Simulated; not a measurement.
Mg7Se

The calculation's input:

```
crystal:
  lattice:
    - [0.0, 4.5136288257, 4.5136288257]
    - [4.5136288257, 0.0, 4.5136288257]
    - [4.5136288257, 4.5136288257, 0.0]
  atoms:
    - { symbol: Mg, position: [0.0, 0.0, 0.5] }
    - { symbol: Mg, position: [0.5, 0.0, 0.5] }
    - { symbol: Mg, position: [0.0, 0.5, 0.5] }
    - { symbol: Mg, position: [0.5, 0.5, 0.0] }
    - { symbol: Mg, position: [0.0, 0.5, 0.0] }
    - { symbol: Mg, position: [0.5, 0.0, 0.0] }
    - { symbol: Mg, position: [0.5, 0.5, 0.5] }
    - { symbol: Se, position: [0.0, 0.0, 0.0] }
basis:
  ecutwfc: 420
kpoints:
  mp_grid: { grid: [6, 6, 6] }
hamiltonian:
  xc: pbe
scf:
  occupations: { method: gaussian, width: 0.1 }
output:
  forces: true
  stress: true
  eigenvalues: true
  write_density: true
  write_potential: true
  elf: true
  volumetric_format: npy
```

Launched as:

```sh
dft run input.yaml --threads 1 --pin off --max-ram 2560MiB --backend cpu --events-out ev --progress --plain --runs-dir out
```

Below, planes, directions and counts refer to the conventional cell (a = 9.03 Å, b = 9.03 Å, c = 9.03 Å, α = 90.00°, β = 90.00°, γ = 90.00°).

Space group Fm-3m; a cell that goes back to a database of computed crystals (as listed there, or changed since), not necessarily the ambient phase; a generated structure, not necessarily the stable one; changed on purpose from its base cell (volume × 1.03).

Theory: DFT PBE, scalar-relativistic, plane waves, PAW.

Core electrons are frozen (PAW), and the valence fields are smoothed inside the atomic spheres.

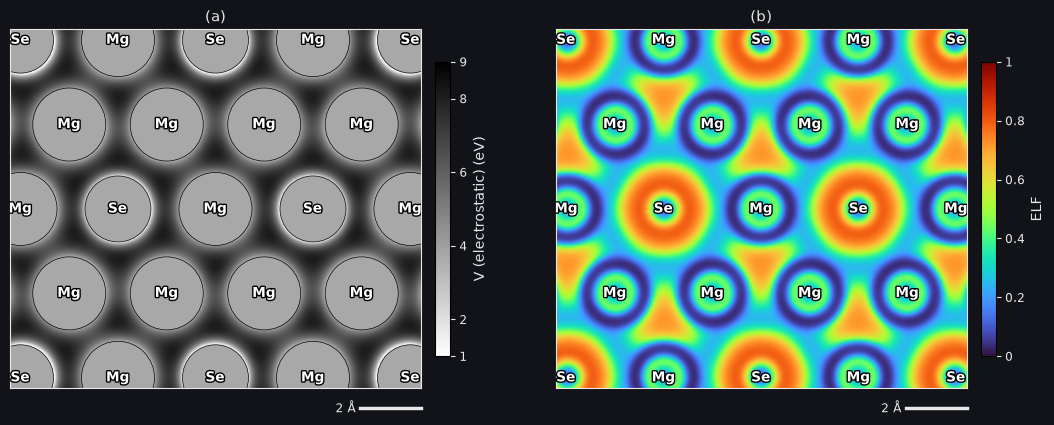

Figure 1. (a) electrostatic potential energy of an electron; (b) ELF on the (111) plane of the conventional cell. Grey discs cover the atomic cores in the potential map.

Q: Read the bonding off the picture.

A: The section cuts through Mg and Se sites. Mg–Se (3.19 Å): the ELF is about 0.40 at the midpoint. Outside the cores the potential energy rises away from the atoms and is highest about 1.7 Å from the nearest atoms; its zero is arbitrary.

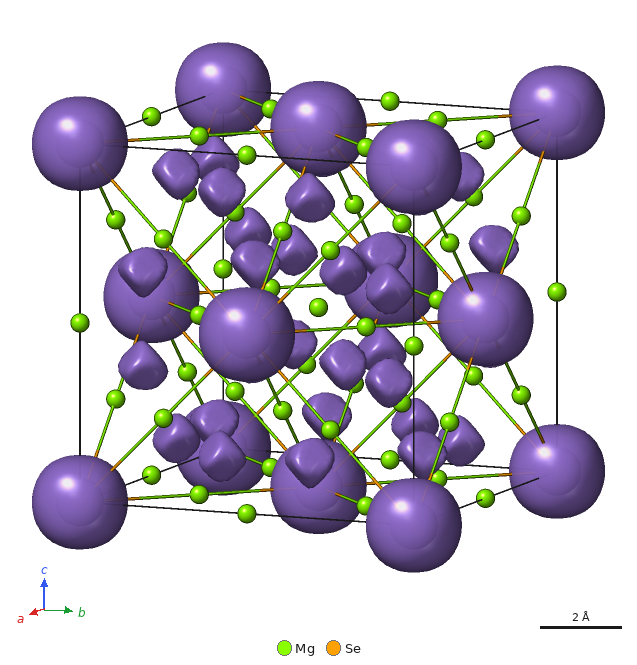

Figure 2. Isosurface of the ELF at 0.7 (purple), seen slightly off an axis. Only the valence region is drawn (cores and ρ < 0.01 e/Å³ removed). Sticks mark near contacts.

Q: Identify the bonds, lone pairs and shells in this picture.

A: At this value the surface marks out four regions wrapped around Se (the valence shell of each) and 32 pockets between the atoms, centred on no nucleus (multi-centre or interstitial), counted in one cell of 32 atoms. Any copies at cell faces, edges or corners count once.

Q: Metal or insulator at this level of theory?

A: It is metallic or semimetallic at this level of theory: no gap opens.

Timing: the PBE single point behind this (8 atoms in its input) needed 4.9 s (wall time) on one thread of Intel Xeon 6975P-C (Granite Rapids), with a peak memory of 0.46 GiB. The host was shared with other jobs. The program was a development build.
